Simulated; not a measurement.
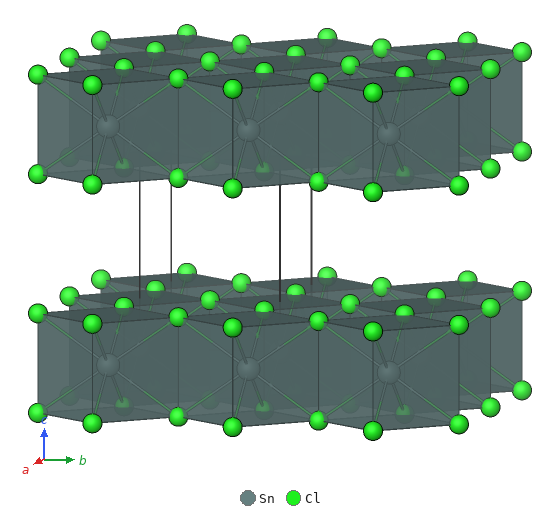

Polyhedra are drawn about Sn (bonds: Cl–Sn below 3.1 Å); other atoms are plain spheres.

The compound is SnCl4 (space group P4/mmm, No. 123), taken as coordinates from a relaxation with DFT PBE, scalar-relativistic, plane waves, PAW; the starting structure was generated, so it need not be a known form of this composition.

Sharing among the drawn polyhedra:

```json
{"site": "Sn", "polyhedron": "SnCl8 cube", "corner-sharing neighbours": "0", "edge-sharing": "4", "face-sharing": "0", "bond (Å)": "2.74"}
```

They form layers of edge-sharing cubes parallel to (001).

Timing: the PBE cell relaxation behind this needed 65 s on one thread of Intel Xeon Platinum 8488C (Sapphire Rapids). Shared host; development build.
